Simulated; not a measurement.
**What a change does: geometry relaxation on Tl**

System: Tl (P6₃/mmc, 2 atoms in the cell).
Method of the first run: DFT, PBE, PAW with the unnamed code's default frozen-core files, scalar-relativistic, no spin polarisation (unnamed code).

Its volume is 0.50 times that of the source entry. Text and figures count atoms from 1; the logs count them from 0 in places.

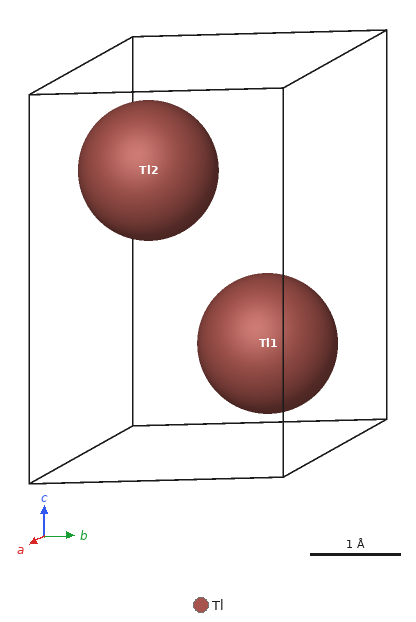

**Figure 1.** The structure as given in the input (spheres-only view of the cell of the calculation, seen slightly off an axis; atoms are numbered from 1 in the order of the input). An atom can appear more than once, as a periodic image.

Input file, the first run:
```yaml
crystal:
  lattice:
    - [2.8492837211, 0.0, 0.0]
    - [-1.4246418606, 2.4675520851, 0.0]
    - [0.0, 0.0, 4.4774778346]
  atoms:
    - { symbol: Tl, position: [0.3333333333, 0.6666666667, 0.25] }
    - { symbol: Tl, position: [0.6666666667, 0.3333333333, 0.75] }
kpoints:
  mp_grid: { grid: [14, 14, 8] }
scf:
  occupations: { method: fermi_dirac, width: 0.1 }
hamiltonian:
  xc: pbe
  pseudopotentials: { kind: paw }
output:
  forces: true
  stress: true
relax:
  f_tol: 0.005
  max_steps: 30
  cell: { stress_tol: 0.53, fix: [volume] }
```

Launched with:
```bash
dft run input.yaml --threads 1 --pin off --max-ram 2048MiB --backend cpu --events-out ev --progress --plain --runs-dir out
```

Hardware: 1 thread of Intel Xeon (Sapphire Rapids), 64 GiB of memory available, shared host.

Output, shortened to warnings, some set-up lines, iterations and results (the first run):
```
Basis set: ecut = 420 eV, 615 PW (Γ), exchange–correlation on 40×40×60 points (8 copies of the dense FFT grid, shifted against one another)
Symmetry: 24 space group operations
k-points: 120 of 1568
Initial density: superposition of atomic densities (neutral atoms: chi_scale 0, normalization atom), corrected by the library's trained network
[...]
SCF iter   1: F=—  HF=-22882.579897 eV  |F-HF|=—  |Δ(HF+E_count)|=         —  Δρ=4.35e-3  dr2=5.74e-3  ethr=1.77e-3  ⟨swp⟩=5.6  Hψ=10831  notcnv=0
SCF iter   2: F=—  HF=-22882.578746 eV  |F-HF|=—  |Δ(HF+E_count)|=   1.15e-3  Δρ=2.42e-3  dr2=1.57e-3  ethr=2.21e-5  ⟨swp⟩=2.6  Hψ=4404  notcnv=0
SCF iter   3: F=—  HF=-22882.578698 eV  |F-HF|=—  |Δ(HF+E_count)|=   4.77e-5  Δρ=4.48e-4  dr2=4.65e-5  ethr=6.05e-6  ⟨swp⟩=2.8  Hψ=3660  notcnv=0
SCF iter   4: F=—  HF=-22882.578697 eV  |F-HF|=—  |Δ(HF+E_count)|=   1.37e-6  Δρ=2.69e-5  dr2=1.21e-7  ethr=1.79e-7  ⟨swp⟩=2.7  Hψ=3690  notcnv=0
SCF iter   5: F=-22882.578697 eV  HF=-22882.578697 eV  |F-HF|=2.10e-9  |Δ(HF+E_count)|=   9.79e-9  Δρ=4.31e-6  dr2=2.51e-9  ethr=4.67e-10  ⟨swp⟩=2.0  Hψ=3603  notcnv=0
[... 15 lines ...]
SCF iter   1: F=—  HF=-22882.605752 eV  |F-HF|=—  |Δ(HF+E_count)|=         —  Δρ=7.68e-5  dr2=2.43e-7  ethr=7.21e-9  ⟨swp⟩=4.3  Hψ=17616  notcnv=0
SCF iter   2: F=—  HF=-22882.605754 eV  |F-HF|=—  |Δ(HF+E_count)|=   1.82e-6  Δρ=3.88e-5  dr2=5.80e-8  ethr=9.36e-10  ⟨swp⟩=2.5  Hψ=3568  notcnv=0
SCF iter   3: F=-22882.605754 eV  HF=-22882.605754 eV  |F-HF|=8.00e-11  |Δ(HF+E_count)|=   3.12e-7  Δρ=3.45e-6  dr2=1.81e-9  ethr=8.64e-12  ⟨swp⟩=3.0  Hψ=9141  notcnv=0
SCF 4 converged in 3 iterations: F = -22882.605754 eV  dr2 = 1.81e-9
relax step   4: F+E_penalty+E_count = -22882.60575429 eV  Δ(F+E_penalty+E_count) = -8.746e-5 eV  max|allowed force component| = 1.203e-16 eV/Å  Δτ_max = 0.0000 Å  P = …
basis re-selected at this cell: Δ(F+E_penalty+E_count) = -8.746e-5 eV, ΔP = -0.010 GPa vs the last step (what re-selecting the basis moved, of the pressure what is left beyond the Pulay correction that the steps carried, after the strain that the cell walked since its last selection, with what the …
SCF converged after 3 iterations
Free energy (F): -22882.605754 eV
Harris-Foulkes:  -22882.605754 eV  (|F-HF|=8.00e-11)
Internal energy: -22882.584560 eV  (E = F + TS)
E sigma→0 (E₀):  -22882.595157 eV
Entropy (-TS):   -0.021195 eV (-10.597 meV/atom)
Fermi energy:    22.922493 eV
--- Per-component energies (eV) ---
  E_band       = 286.130145
  E_kinetic    = 694.394664
  E_local      = -1015.422020  (includes V_loc(G=0)·N_el)
  E_nonlocal   = 637.622532
  E_hartree    = 408.691000
  E_xc         = -473.253694
  E_vxc        = -300.298278  (∫ρ·V_xc dr)
  E_paw        = -20330.096829  (= ΣΔE_a)
  E_vpaw       = -547.550422  (= ΣTr[D̂ρ^β])
  E_aug_tail   = 0.000070  (compensation charges beyond the density's cutoff)
  E_ewald      = -2804.520282
  E_smearing   = -0.021195  (= −TS)
  E_closure    = 0.000000  (closes the sum)
  Σ components = -22882.605754   (vs F -22882.605754, Δ=0.00e0)
--- Forces (eV/Å), atoms counted from 1 ---
  atom   1  Tl    -0.00000000    -0.00000000     0.00000000
  atom   2  Tl     0.00000000     0.00000000     0.00000000
  max |Σ_I F_I| component: 1.85e-17 eV/Å
--- Stress (GPa, compression-positive) ---
      121.038288       0.000000       0.000000
        0.000000     121.038288       0.000000
        0.000000       0.000000     121.546065
  P = ⅓ Tr σ = 121.2075 GPa (1212.075 kbar)
--- Relaxed structure (3 steps of the walk, 3 accepted, 1 SCFs on fresh bases) ---
  F+E_penalty+E_count = -22882.60575429 eV   max|allowed force component| = 1.203e-16 eV/Å   (the final SCF, on the basis selected at the relaxed cell)
  cell:  # Å, volume = 31.4801 Å³
    - [2.8084401653753783, 2.845363627616379e-11, 0.0]
    - [-1.404220082712331, 2.4321805282094204, 0.0]
    - [0.0, 0.0, 4.608658064002176]
  atoms:
    - { symbol: Tl, position: [0.3333333333333333, 0.6666666666666666, 0.24999999999999997] }
[...]
```

The input of the second run differs as follows (lines with − go, lines with + come):
```diff
-  pseudopotentials: { kind: paw }
+  pseudopotentials: { kind: paw, source: jth }
+  write_density: true
+  write_potential: true
+  elf: true
+  volumetric_format: npy
```

What does this change do to the results?

The total energies belong to different models, so their difference says nothing on which is more stable or more accurate. The pressure goes from 121.21 to 121.00 GPa. The SCF takes 18 iterations over all geometry steps against 17. The default cutoff goes from 420 to 1800 eV with the change. On the same kind of shared host the second run took about 8.2 times as long. The two runs start from different initial densities, which also moves the count.

Output, shortened to warnings, some set-up lines, iterations and results (the second run):
```
Warning: [file] the checks of this Tl dataset prove no rule for summing its radial tables, as where they were carried onto another mesh than they were made on, and Gregory's rule is taken, under which a leading mesh point left out moves its sums only by what lay on the interval it spanned. That does not make them correct, and they differ from Quantum ESPRESSO's on this file; a re-export a …
Basis set: ecut = 1800 eV, 5455 PW (Γ), exchange–correlation on 80×80×128 points (8 copies of the dense FFT grid, shifted against one another)
Symmetry: 24 space group operations
k-points: 120 of 1568
Initial density: superposition of atomic densities (chi_scale 0.1, normalization cell)
[...]
SCF iter   1: F=—  HF=-22764.072216 eV  |F-HF|=—  |Δ(HF+E_count)|=         —  Δρ=4.41e-2  dr2=5.91e-1  ethr=3.10e-3  ⟨swp⟩=8.6  Hψ=14928  notcnv=0
SCF iter   2: F=—  HF=-22763.927081 eV  |F-HF|=—  |Δ(HF+E_count)|=   1.45e-1  Δρ=2.52e-2  dr2=2.04e-1  ethr=2.27e-3  ⟨swp⟩=1.9  Hψ=3361  notcnv=0  defer=12
SCF iter   3: F=—  HF=-22763.852387 eV  |F-HF|=—  |Δ(HF+E_count)|=   7.47e-2  Δρ=8.10e-3  dr2=1.28e-2  ethr=7.84e-4  ⟨swp⟩=3.3  Hψ=4488  notcnv=0  defer=18
SCF iter   4: F=—  HF=-22763.856131 eV  |F-HF|=—  |Δ(HF+E_count)|=   3.74e-3  Δρ=1.25e-3  dr2=4.90e-4  ethr=4.92e-5  ⟨swp⟩=2.1  Hψ=4228  notcnv=0  defer=18
SCF iter   5: F=—  HF=-22763.856002 eV  |F-HF|=—  |Δ(HF+E_count)|=   1.30e-4  Δρ=3.07e-4  dr2=2.76e-5  ethr=1.88e-6  ⟨swp⟩=2.0  Hψ=3340  notcnv=0  defer=18
[... 16 lines ...]
SCF iter   1: F=—  HF=-22763.883028 eV  |F-HF|=—  |Δ(HF+E_count)|=         —  Δρ=3.22e-5  dr2=6.36e-8  ethr=4.98e-8  ⟨swp⟩=5.4  Hψ=23377  notcnv=0
SCF iter   2: F=—  HF=-22763.883036 eV  |F-HF|=—  |Δ(HF+E_count)|=   7.26e-6  Δρ=1.56e-5  dr2=1.01e-8  ethr=2.45e-10  ⟨swp⟩=2.7  Hψ=3801  notcnv=0
SCF iter   3: F=-22763.883036 eV  HF=-22763.883036 eV  |F-HF|=6.57e-9  |Δ(HF+E_count)|=   2.25e-7  Δρ=2.61e-6  dr2=1.97e-10  ethr=8.64e-12  ⟨swp⟩=13.7  Hψ=18015  notcnv=0
SCF 4 converged in 3 iterations: F = -22763.883036 eV  dr2 = 1.97e-10
relax step   4: F+E_penalty+E_count = -22763.88303581 eV  Δ(F+E_penalty+E_count) = -3.830e-5 eV  max|allowed force component| = 1.110e-16 eV/Å  Δτ_max = 0.0000 Å  P = …
basis re-selected at this cell: Δ(F+E_penalty+E_count) = -3.830e-5 eV, ΔP = -0.004 GPa vs the last step (what re-selecting the basis moved, of the pressure what is left beyond the Pulay correction that the steps carried, after the strain that the cell walked since its last selection, with what the …
SCF converged after 3 iterations
Free energy (F): -22763.883036 eV
Harris-Foulkes:  -22763.883036 eV  (|F-HF|=6.57e-9)
Internal energy: -22763.861984 eV  (E = F + TS)
E sigma→0 (E₀):  -22763.872510 eV
Entropy (-TS):   -0.021052 eV (-10.526 meV/atom)
Fermi energy:    21.817508 eV
--- Per-component energies (eV) ---
  E_band       = 257.598679
  E_kinetic    = 298.625788
  E_local      = -1753.789729  (includes V_loc(G=0)·N_el)
  E_nonlocal   = 1797.734631
  E_hartree    = 543.536514
  E_xc         = -145.811923
  E_vxc        = -151.637193  (∫ρ·V_xc dr)
  E_paw        = -20699.636736  (= ΣΔE_a)
  E_vpaw       = -1020.407816  (= ΣTr[D̂ρ^β])
  E_aug_tail   = -0.000015  (compensation charges beyond the density's cutoff)
  E_ewald      = -2804.520513
  E_smearing   = -0.021052  (= −TS)
  E_closure    = 0.000000  (closes the sum)
  Σ components = -22763.883036   (vs F -22763.883036, Δ=0.00e0)
--- Forces (eV/Å), atoms counted from 1 ---
  atom   1  Tl    -0.00000000    -0.00000000     0.00000000
  atom   2  Tl     0.00000000     0.00000000     0.00000000
  max |Σ_I F_I| component: 1.85e-17 eV/Å
--- Stress (GPa, compression-positive) ---
      120.829458      -0.000000       0.000000
       -0.000000     120.829458       0.000000
        0.000000       0.000000     121.331907
  P = ⅓ Tr σ = 120.9969 GPa (1209.969 kbar)
--- Relaxed structure (3 steps of the walk, 3 accepted, 1 SCFs on fresh bases) ---
  F+E_penalty+E_count = -22763.88303581 eV   max|allowed force component| = 1.110e-16 eV/Å   (the final SCF, on the basis selected at the relaxed cell)
  cell:  # Å, volume = 31.4801 Å³
    - [2.808524257804023, 2.8454487796497978e-11, 0.0]
    - [-1.404262128926654, 2.4322533543888922, 0.0]
    - [0.0, 0.0, 4.608382084582534]
  atoms:
    - { symbol: Tl, position: [0.3333333333333333, 0.6666666666666666, 0.25] }
    - { symbol: Tl, position: [0.6666666666666666, 0.3333333333333333, 0.7500000000000001] }
```

The two runs side by side:

```tsv
quantity	the first run	the second run
outcome	converged	converged
free energy per atom (eV)	−11441.3029	−11381.9415
energy per atom, smearing taken to zero (eV)	−11441.2976	−11381.9363
pressure (GPa)	121.21	121.00
largest force (eV/Å)	0.000	0.000
SCF iterations	17	18
irreducible k-points	120	120
wall time (shared host)	6.9 s	57 s
```

For both runs: Spin–orbit coupling is left out, which matters for Tl. The cell is under a pressure of 121 GPa at this level, so it is not at its volume of zero pressure.
